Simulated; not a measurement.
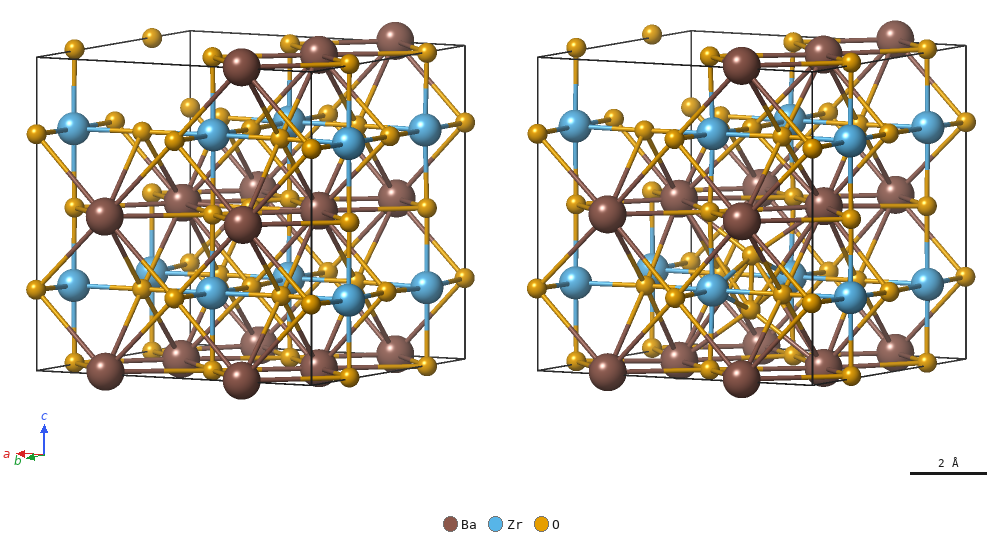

Two geometries of a defect cell of composition Ba₈Zr₈O₂₅, drawn at one scale. One is the start of a relaxation, the other its converged end. Style: ball-and-stick. Shown: the cell of the calculation (origin shifted), from a free direction.

Computed with an electronic-structure code, DFT, PBEsol, PAW, plane waves. Set-up: plane-wave cutoff 420 eV; k-point mesh 1 × 1 × 1; mesh shifted by (0.25, 0.25, 0.25); no spin polarisation; atoms relaxed in a fixed cell; force threshold 0.03 eV/Å; at most 80 steps.

**Which geometry has the lower energy?**

The right one is the relaxed one. After 12 accepted moves (14 points after the start) the energy has fallen by 5.552 eV per cell of the calculation. The largest force component goes from 5.6 to 0.016 eV/Å. The line search rejected the trial steps at points 8, 12 of the run, counted from 0. An O atom moves most: 1.27 Å along −c. By element the largest moves are O 1.27 Å, Ba 0.17 Å, Zr 0.09 Å. The cell doesn't change. Near-neighbour distances that change, for instance: Ba–O 4.661 → 3.626 Å, Ba–O 4.643 → 3.652 Å, O–Zr 2.947 → 2.248 Å, Ba–O 2.974 → 3.632 Å. New near contacts form: O–Zr (2.94 → 2.24 Å), O–Zr (2.95 → 2.25 Å). Among the angles between lasting bonds that change: Ba–O–Ba 177.8° → 114.6°, Zr–O–Zr 177.9° → 143.3°, O–Zr–O 91.2° → 113.6°.

Limits of the set-up: the periodic images lie only 8.4 Å apart, so the values are limited by the cell's size.

The PBEsol relaxation behind this (41 atoms in its input) took 59 s (wall time) on 8 threads of Intel Xeon Platinum 8259CL. Command: `dft run in.yaml --threads 8 --pin off --max-ram 13300MiB --runs-dir r --events-out ev --progress --plain`. The host was shared with other jobs. The program was a development build.
